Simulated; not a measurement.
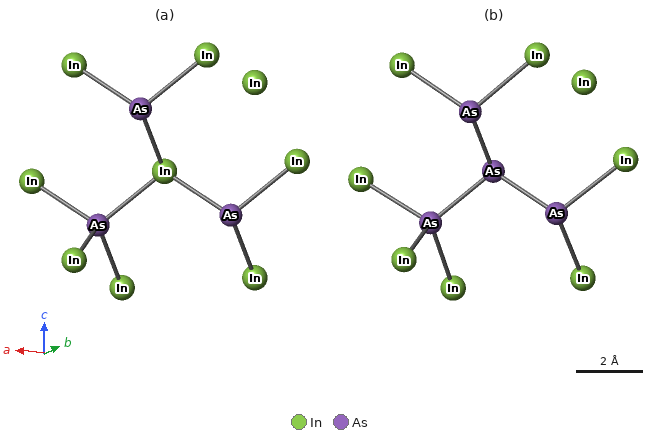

Left: perfect InAs. Right: the same region with one point defect, after relaxing the atoms in a supercell of 64 sites. The picture is a ball-and-stick view of the atoms within 4.6 Å of one point, in a slice 4.2 Å thick across the line of sight, seen from a free direction.

Level of theory: DFT, PBEsol, PAW, plane waves. Settings: plane-wave cutoff 420 eV; k-point mesh 1 × 1 × 1; mesh shifted by (0.25, 0.25, 0.25); no spin polarisation. Fermi-Dirac smearing of 0.01 eV. A uniform background neutralises the charged cell. The axes drawn are those of the host's conventional cell.

**What kind of defect was made?**

An indium atom is replaced by arsenic.

The charge state of the cell is +2.

**What does the relaxation do around it?**

In the host the In atom has 4 As at 2.64 Å; the As atom ends with 4 As at 2.51 Å. Of the host's atoms, an arsenic atom moves furthest from its site, by 0.14 Å.

Limits of the set-up: the cell is charged, on a uniform background, and energies carry no finite-size correction.

Timing: the PBEsol relaxation behind this (64 atoms in its input) took 4.3 s (wall time) on one NVIDIA GB200 GPU, with 8 threads of Arm Neoverse V2. The machine was shared, and the program was a development build.
